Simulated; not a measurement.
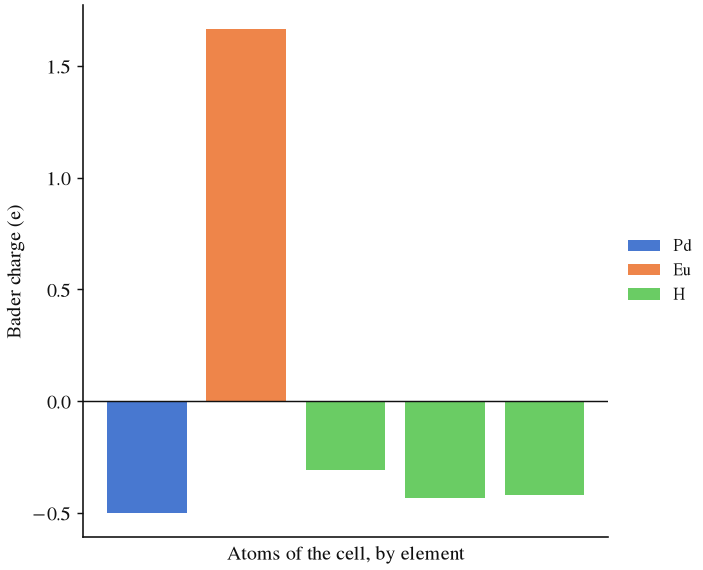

Bader charges of the atoms (positive: electrons lost).

Calculation on EuH$_{3}$Pd, space group P1 (No. 1), 5 atoms in the cell, a distorted cell.

Computed with an electronic-structure code: DFT with r2SCAN, PAW plane waves, Ueff = 6.04 eV on Eu f; Ueff = 1.94 eV on Pd d, no spin polarisation, 5×5×5 k mesh, 500 eV cutoff.

What are the charges by element?

The Bader charges are Eu +1.66 e, H from −0.43 to −0.31 e and Pd −0.50 e. Summed over the cell, Eu gives up most (1.7 e) and H takes most (1.2 e).

The open f shell carries no moment in this run, so this isn't likely the ground state. This magnetic state lies 1614 meV an atom above the lowest one found. The atoms aren't at rest in this cell (largest force 2.3 eV/Å), so the relaxed material can differ. Spin-orbit coupling is left out, which matters for Eu.

The run behind this (5 atoms in its input) needed 2 min on one thread (processor not recorded). The program was a development build.
